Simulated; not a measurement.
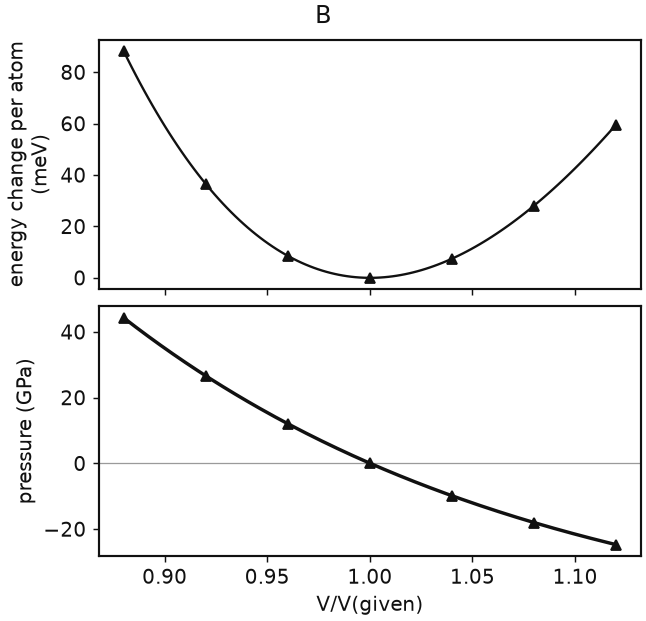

The plot gives the computed energy change per atom and pressure against V/V(given) for B, space group Fm-3m (No. 225).

Cell as given: a = 2.027 Å, b = 2.027 Å, c = 2.027 Å, α = 60.00°, β = 60.00°, γ = 60.00°; 1 atom.

Calculation: plane-wave DFT, scalar-relativistic PAW made under PBE with cores redone for the functional, no dispersion; the given relaxed cell is scaled uniformly, energy at zero smearing counts from the unscaled cell, pressure at the given Fermi-Dirac smearing is positive in compression. Level: PBE, no spin polarisation.

- wave cutoff: 420 eV
- smearing width: 0.1 eV
- k mesh: 21×21×21

V(given) is 5.89 Å³/atom.

### What equilibrium volume and bulk modulus follow from the curve?

A third-order Birch–Murnaghan fit gives V0 = 5.89 Å³/atom, B0 = 271 GPa and B′ = 3.8.

### What does the pressure do across the range?

It falls from 44.33 GPa at V/V(given) 0.88 to −24.72 GPa at 1.12, and changes sign near 1.00.

The computed values:

| V/V(given) | energy change per atom (meV) | pressure (GPa) |
| --- | --- | --- |
| 0.88 | 88.29 | 44.33 |
| 0.92 | 36.61 | 26.66 |
| 0.96 | 8.56 | 12.08 |
| 1.00 | 0.00 | 0.06 |
| 1.04 | 7.47 | −9.84 |
| 1.08 | 28.12 | −18.00 |
| 1.12 | 59.63 | −24.72 |

Timing: 7 timed runs behind this (PBE equation of state) took 1.2 to 1.9 s of wall time each (median 1.6 s), on one thread (processor not recorded). The program was a development build.
